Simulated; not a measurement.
Run report: BP, geometry relaxation (part 2 of 2)

Continued. System: BP (Cmmm, 4 atoms in the cell). Method: DFT PBE, scalar-relativistic, plane waves, PAW, no spin polarisation; cutoff 420 eV, 16×16×14 k-mesh, Gaussian smearing of 0.1 eV. The structure was made by a generator; it need not be a known phase. It belongs to a series of runs on one base structure; here: random cell with space group Cmmm (No. 65).

Geometry of the input (Å; fractional positions):
```
1.5891  -4.8515  0.0000
1.5891  4.8515  0.0000
0.0000  0.0000  3.5214
B  0.7540  0.7540  0.5000
B  0.2460  0.2460  0.5000
P  0.8282  0.1718  0.0000
P  0.1718  0.8282  0.0000
```

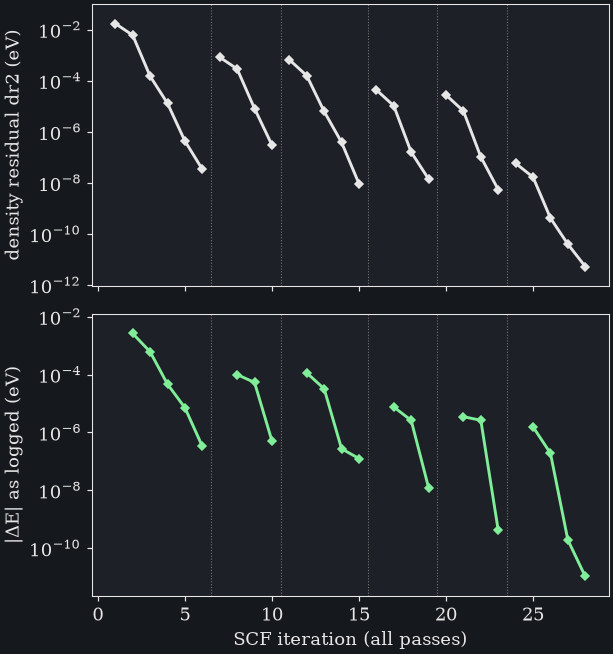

Figure 1. Convergence of the self-consistent field: density residual dr2 and size of the energy change against the SCF iteration. The dotted lines part the SCF passes of the relaxation: geometry steps, rejected trials and re-solves on a re-selected basis. The 6 passes take 4 to 6 iterations each, 28 in all.

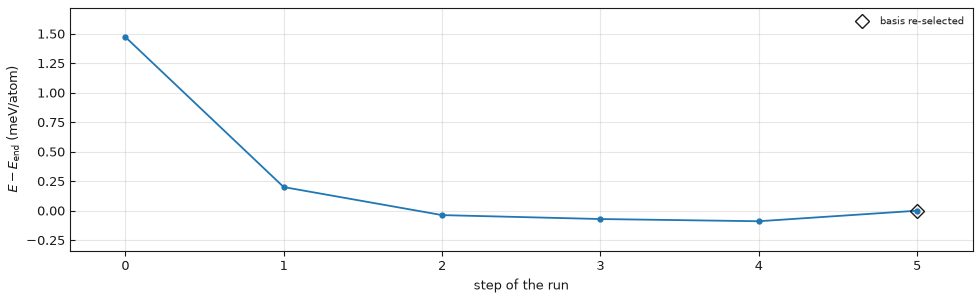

Figure 2. Progress of the relaxation, step by step (the first geometry is step 0 here and step 1 in the log).

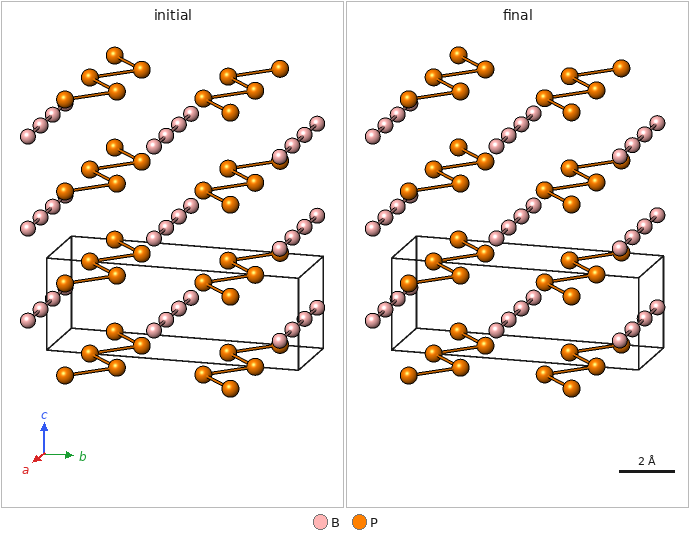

Figure 3. Before (left) and after (right) the relaxation, at one scale (ball-and-stick view of the cell 2 times as large as that of the calculation, set on its symmetry axes, repeated 2 × 1 × 3, seen slightly off an axis). Over 4 geometry steps the energy falls by 1.6 meV per atom. Largest force component: 0.028 eV/Å at the start, 0.0021 eV/Å at the end. The pressure goes from −0.19 to −0.02 GPa. The largest moves relative to the cell, 0.013 Å, are those of P3 and P4. By element the largest moves are P 0.013 Å, B 0.001 Å. The drawn cell changes as follows: a 3.178 → 3.189 Å (+0.3 %), b 9.703 → 9.517 Å (−1.9 %), c 3.521 → 3.524 Å (+0.1 %); the volume changes by −1.5 %. Distances before and after: B1–B2 1.564 → 1.571 Å. The space group stays Cmmm (No. 65). A last SCF at the same geometry on a re-selected plane-wave basis shifts the energy by +0.1 meV per atom. (Atoms are counted from 1 in the order of the input.)

```
basis re-selected at this cell: Δ(F+E_penalty+E_count) = +3.566e-4 eV, ΔP = -0.008 GPa vs the last step (what re-selecting the basis moved, of the pressure what is left beyond the Pulay correction that the steps carried, after the strain that the cell walked since its last selection, with what the two solves' SCF thresholds leave and, on support functions, any second-order correction that the steps lacked; it is no measure of the basis error at this ecutwfc). This SCF's stress stands 3.70e-2 GPa from its target on what of the cell is left free (relax.cell.stress_tol is 5.00e-2 GPa) and its largest allowed force component is 2.09e-3 eV/Å (relax.f_tol is 1.00e-2 eV/Å): within both
SCF converged after 5 iterations
Free energy (F): -1820.311988 eV
Harris-Foulkes:  -1820.311988 eV  (|F-HF|=4.55e-13)
Internal energy: -1820.305393 eV  (E = F + TS)
E sigma→0 (E₀):  -1820.308691 eV
Entropy (-TS):   -0.006595 eV (-1.649 meV/atom)
Fermi energy:    8.024488 eV
--- Per-component energies (eV) ---
  E_band       = 26.119862
  E_kinetic    = 229.415996
  E_local      = -156.780982  (includes V_loc(G=0)·N_el)
  E_nonlocal   = 93.609958
  E_hartree    = 37.108013
  E_xc         = -184.301487
  E_vxc        = -193.997478  (∫ρ·V_xc dr)
  E_paw        = -1295.729755  (= ΣΔE_a)
  E_vpaw       = -20.343672  (= ΣTr[D̂ρ^β])
  E_aug_tail   = 0.000002  (compensation charges beyond the density's cutoff)
  E_ewald      = -543.627138
  E_smearing   = -0.006595  (= −TS)
  E_closure    = 0.000000  (closes the sum)
  Σ components = -1820.311988   (vs F -1820.311988, Δ=0.00e0)
--- Forces (eV/Å), atoms counted from 1 ---
  atom   1  B     -0.00107939     0.00000000     0.00000000
  atom   2  B      0.00107939     0.00000000     0.00000000
  atom   3  P      0.00000000     0.00208969     0.00000000
  atom   4  P      0.00000000    -0.00208969     0.00000000
  max |Σ_I F_I| component: 0.00e0 eV/Å
--- Stress (GPa, compression-positive) ---
        0.005797       0.000000       0.000000
        0.000000      -0.015205       0.000000
        0.000000       0.000000      -0.036982
  P = ⅓ Tr σ = -0.0155 GPa (-0.155 kbar)
--- Band table (eV; the first three rows and the last of 584) ---
  k-point 0: bands = ["-7.1613", "-1.9010", "-0.9086", "3.4294", "3.6630", "5.4716", "7.3488", "8.6392", "8.7233", "9.5349", "9.8393", "10.3288"]
  k-point 1: bands = ["-7.1223", "-1.9105", "-0.8581", "3.3061", "3.5126", "5.4903", "7.4853", "8.0250", "8.6796", "9.5688", "9.9043", "10.8759"]
  k-point 2: bands = ["-7.0082", "-1.9508", "-0.7079", "2.7330", "3.5172", "5.5438", "6.9892", "7.1926", "9.2046", "9.6683", "10.0139", "11.7695"]
  k-point 583: bands = ["-5.6722", "-2.4660", "-2.0378", "0.8693", "3.7189", "5.6559", "7.0054", "8.1970", "9.0411", "10.6933", "11.1091", "12.4838"]
--- Relaxed structure (5 steps of the walk, 5 accepted, 1 SCFs on fresh bases) ---
  F+E_penalty+E_count = -1820.31198809 eV   max|allowed force component| = 2.090e-3 eV/Å   (the final SCF, on the basis selected at the relaxed cell)
  cell:  # Å, volume = 53.4696 Å³
    - [1.5944656916342008, -4.758495637909496, 0.0]
    - [1.5944656916342008, 4.758495637909496, 0.0]
    - [0.0, 0.0, 3.52364708610637]
  atoms:
    - { symbol: B, position: [0.7537228605495904, 0.7537228605495904, 0.49999999999999994] }
    - { symbol: B, position: [0.24627713945040958, 0.24627713945040958, 0.49999999999999994] }
    - { symbol: P, position: [0.8296205088303926, 0.17037949116960738, 0.0] }
    - { symbol: P, position: [0.17037949116960738, 0.8296205088303926, 0.0] }
```

Trajectory as extended XYZ (Å, eV, eV/Å), 6 frames, from step=1 to step=6
```
4
Lattice="1.5891 -4.8515 0.0000 1.5891 4.8515 0.0000 0.0000 0.0000 3.5214" Properties=species:S:1:pos:R:3:forces:R:3 step=1 energy=-1820.30610 pressure_GPa=-0.19
B     2.3965    0.0000    1.7607   -0.0281   0.0000   0.0000
B     0.7818    0.0000    1.7607    0.0281   0.0000   0.0000
P     1.5891   -3.1850    0.0000    0.0000   0.0012   0.0000
P     1.5891    3.1850    0.0000    0.0000  -0.0012   0.0000
4
Lattice="1.5937 -4.7881 0.0000 1.5937 4.7881 0.0000 0.0000 0.0000 3.5342" Properties=species:S:1:pos:R:3:forces:R:3 step=2 energy=-1820.31119 pressure_GPa=-0.16
B     2.4032    0.0000    1.7671   -0.0229   0.0000   0.0000
B     0.7842    0.0000    1.7671    0.0229   0.0000   0.0000
P     1.5937   -3.1492    0.0000    0.0000  -0.0485   0.0000
P     1.5937    3.1492    0.0000    0.0000   0.0485   0.0000
4
Lattice="1.5938 -4.7591 0.0000 1.5938 4.7591 0.0000 0.0000 0.0000 3.5336" Properties=species:S:1:pos:R:3:forces:R:3 step=3 energy=-1820.31214 pressure_GPa=0.07
B     2.4030    0.0000    1.7668   -0.0211   0.0000   0.0000
B     0.7846    0.0000    1.7668    0.0211   0.0000   0.0000
P     1.5938   -3.1354    0.0000    0.0000  -0.0289   0.0000
P     1.5938    3.1354    0.0000    0.0000   0.0289   0.0000
4
Lattice="1.5942 -4.7557 0.0000 1.5942 4.7557 0.0000 0.0000 0.0000 3.5299" Properties=species:S:1:pos:R:3:forces:R:3 step=4 energy=-1820.31227 pressure_GPa=0.04
B     2.4034    0.0000    1.7649   -0.0084   0.0000   0.0000
B     0.7851    0.0000    1.7649    0.0084   0.0000   0.0000
P     1.5942   -3.1346    0.0000    0.0000  -0.0128   0.0000
P     1.5942    3.1346    0.0000    0.0000   0.0128   0.0000
4
Lattice="1.5945 -4.7585 0.0000 1.5945 4.7585 0.0000 0.0000 0.0000 3.5236" Properties=species:S:1:pos:R:3:forces:R:3 step=5 energy=-1820.31235 pressure_GPa=-0.01
B     2.4036    0.0000    1.7618   -0.0010   0.0000   0.0000
B     0.7854    0.0000    1.7618    0.0010   0.0000   0.0000
P     1.5945   -3.1370    0.0000    0.0000   0.0021   0.0000
P     1.5945    3.1370    0.0000    0.0000  -0.0021   0.0000
4
Lattice="1.5945 -4.7585 0.0000 1.5945 4.7585 0.0000 0.0000 0.0000 3.5236" Properties=species:S:1:pos:R:3:forces:R:3 step=6 energy=-1820.31199 pressure_GPa=-0.02
B     2.4036    0.0000    1.7618   -0.0011   0.0000   0.0000
B     0.7854    0.0000    1.7618    0.0011   0.0000   0.0000
P     1.5945   -3.1370    0.0000    0.0000   0.0021   0.0000
P     1.5945    3.1370    0.0000    0.0000  -0.0021   0.0000
```

Key numbers

```json
{"quantity": "outcome", "value": "converged"}
{"quantity": "space group (tolerance 0.01 Å)", "value": "Cmmm (65)"}
{"quantity": "electrons treated", "value": "16"}
{"quantity": "free energy", "value": "−1820.3120 eV"}
{"quantity": "Fermi energy", "value": "8.024 eV"}
{"quantity": "gap on the k-point mesh", "value": "none (metallic)"}
{"quantity": "pressure", "value": "−0.02 GPa"}
{"quantity": "final volume", "value": "53.47 Å³"}
{"quantity": "largest force (length of the vector) at the end", "value": "0.002 eV/Å"}
{"quantity": "final cell", "value": "a = 5.019 Å, b = 5.019 Å, c = 3.524 Å, α = 90.00°, β = 90.00°, γ = 142.95°"}
{"quantity": "wall time", "value": "2.6 min"}
{"quantity": "peak memory", "value": "0.66 GiB"}
```

Hardware used: one thread of Arm Neoverse V1. The host was shared, and the program was a development build.
